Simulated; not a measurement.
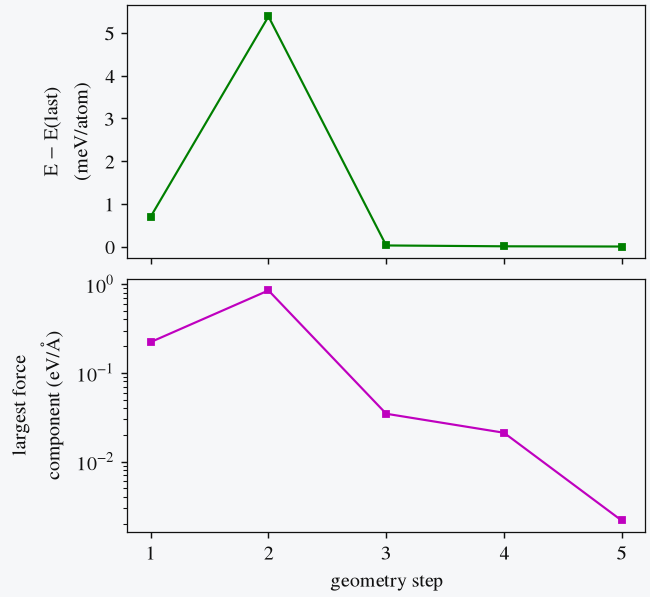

History of a geometry optimisation. Th3N4 (R-3m, 7 atoms in the cell; volume × 0.980); DFT PBE, scalar-relativistic, plane waves, PAW; cutoff 420 eV, 8×8×8 k-mesh, Gaussian smearing of 0.05 eV. The volume is held, while cell shape and atoms may move. A closing SCF on a freshly chosen basis isn't drawn.

The optimisation met its thresholds at geometry 5, counting the start as the first. The energy fell by about 0.7 meV/atom from the first step to the last. Step 2 went uphill and was rejected by the line search. The largest force component goes from about 0.22 eV/Å at the start to 2.2 × 10⁻³ eV/Å at the end, with a peak of 0.85 eV/Å at step 2.

Time and hardware: a run of the PBE fixed-volume relaxation behind this (7 atoms in its input) took 28 s on 4 threads of Arm Neoverse V2. The host was shared with other jobs. The program was a development build.
